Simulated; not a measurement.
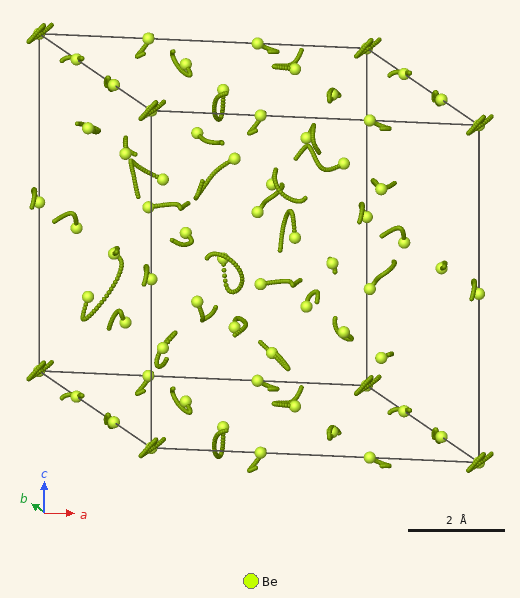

Molecular dynamics of a 36-atom cell of Be, 52 fs long. The cell was cut from the hcp crystal. Dots mark each atom's position at evenly spaced times, in the colour of its element; spheres stand at the starting positions. Seen slightly off an axis in the simulation cell.

Level of theory: DFT PBE, scalar-relativistic, plane waves, PAW. Run with plane-wave cutoff 420 eV; k-point mesh 2 × 2 × 2; Fermi-Dirac smearing 0.24 eV; low-accuracy preset; volume 1.05 times that of the reference cell; constant energy (NVE); velocities drawn for 5600 K; time step 0.75 fs.

The input:
```yaml
accuracy: low
crystal:
  lattice:
    - [6.982643, 0.0, 0.0]
    - [-3.491321, 6.047146, 0.0]
    - [0.0, 0.0, 7.294534]
  atoms:
    - { symbol: Be, position: [0.0, 0.0, 0.0] }
    - { symbol: Be, position: [0.1111111, 0.2222222, 0.25] }
    - { symbol: Be, position: [0.0, 0.0, 0.5] }
    - { symbol: Be, position: [0.1111111, 0.2222222, 0.75] }
    - { symbol: Be, position: [0.0, 0.3333333, 0.0] }
    - { symbol: Be, position: [0.1111111, 0.5555556, 0.25] }
    - { symbol: Be, position: [0.0, 0.3333333, 0.5] }
    - { symbol: Be, position: [0.1111111, 0.5555556, 0.75] }
    - { symbol: Be, position: [0.0, 0.6666667, 0.0] }
    - { symbol: Be, position: [0.1111111, 0.8888889, 0.25] }
    - { symbol: Be, position: [0.0, 0.6666667, 0.5] }
    - { symbol: Be, position: [0.1111111, 0.8888889, 0.75] }
    - { symbol: Be, position: [0.3333333, 0.0, 0.0] }
    - { symbol: Be, position: [0.4444444, 0.2222222, 0.25] }
    - { symbol: Be, position: [0.3333333, 0.0, 0.5] }
    - { symbol: Be, position: [0.4444444, 0.2222222, 0.75] }
    - { symbol: Be, position: [0.3333333, 0.3333333, 0.0] }
    - { symbol: Be, position: [0.4444444, 0.5555556, 0.25] }
    - { symbol: Be, position: [0.3333333, 0.3333333, 0.5] }
    - { symbol: Be, position: [0.4444444, 0.5555556, 0.75] }
    - { symbol: Be, position: [0.3333333, 0.6666667, 0.0] }
    - { symbol: Be, position: [0.4444444, 0.8888889, 0.25] }
    - { symbol: Be, position: [0.3333333, 0.6666667, 0.5] }
    - { symbol: Be, position: [0.4444444, 0.8888889, 0.75] }
    - { symbol: Be, position: [0.6666667, 0.0, 0.0] }
    - { symbol: Be, position: [0.7777778, 0.2222222, 0.25] }
    - { symbol: Be, position: [0.6666667, 0.0, 0.5] }
    - { symbol: Be, position: [0.7777778, 0.2222222, 0.75] }
    - { symbol: Be, position: [0.6666667, 0.3333333, 0.0] }
    - { symbol: Be, position: [0.7777778, 0.5555556, 0.25] }
    - { symbol: Be, position: [0.6666667, 0.3333333, 0.5] }
    - { symbol: Be, position: [0.7777778, 0.5555556, 0.75] }
    - { symbol: Be, position: [0.6666667, 0.6666667, 0.0] }
    - { symbol: Be, position: [0.7777778, 0.8888889, 0.25] }
    - { symbol: Be, position: [0.6666667, 0.6666667, 0.5] }
    - { symbol: Be, position: [0.7777778, 0.8888889, 0.75] }
basis:
  ecutwfc: 420.0
kpoints:
  mp_grid: { grid: [2, 2, 2] }
hamiltonian:
  xc: pbe
scf:
  occupations: { method: fermi_dirac, width: 0.24 }
  lower_state_search: "off"
md:
  timestep: 0.75
  n_steps: 70
  ensemble: nve
  temperature: 5600.0
  initial_velocities: maxwell_boltzmann
  seed: 330558
```

Run as
```bash
dft run input.yaml --threads 1 --pin off --max-ram 3072MiB --backend cpu --events-out ev --progress --plain --runs-dir out
```

Question: Describe the motion.

Answer: In the second half of the run the atoms are, in the root-mean-square, this far from where they began (common drift taken out): Be 0.53 Å. The run lasts only 52 fs, too short to tell vibration from diffusion. Over the second half the temperature averages 2561 K (spread ±118 K). The first frame carries almost no forces, so kinetic energy first flows into potential energy: the temperature drops from 5600 to 1580 K within 13.5 fs, and without a thermostat its mean stays below the start. The potential energy in the second half lies on average 382 meV per atom above the first frame. The total energy stays between −0.041 and 0.76 meV per atom of its start. A straight-line fit has a slope that amounts to +0.11 meV per atom over 52 fs (under 0.1 % of the mean kinetic energy), and the ripple about it is 0.1 % of the kinetic energy's fluctuation. With a drift under 2 % and a ripple under 7 %, the integration is accurate.

Limits of the set-up: the k-point mesh may be coarse for a cell with partly filled bands; the program's low-accuracy preset was used.

Cost: 9.1 min on 1 thread of Arm Neoverse V1 (shared host), peak memory 0.64 GiB.
